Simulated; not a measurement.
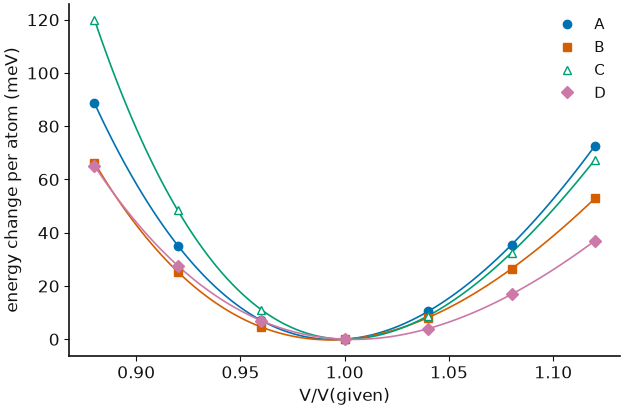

The picture above shows the energy change per atom against V/V(given), with one curve for each element, for As, Au, Pb and Ti (all in space group Im-3m (No. 229)). The labels are replaced by letters.

How it was computed, with an electronic-structure code: plane-wave DFT, scalar-relativistic PAW made under PBE with cores redone for the functional, no dispersion; the given relaxed cell is scaled uniformly, energy at zero smearing counts from the unscaled cell, pressure at the given Fermi-Dirac smearing is positive in compression. Level: BLYP, no spin polarisation.

```
       setting   value
   wave cutoff  420 eV
smearing width  0.1 eV
```

Which letter stands for which compound?

A: Ti; B: As; C: Au; D: Pb.

Cost: 28 timed runs behind this (BLYP equation of state) needed 0.49 to 1.1 s of wall time each (median 0.68 s), on 2 threads of Arm Neoverse V1 or Arm Neoverse V2 (where recorded). Some shared hosts; development build.
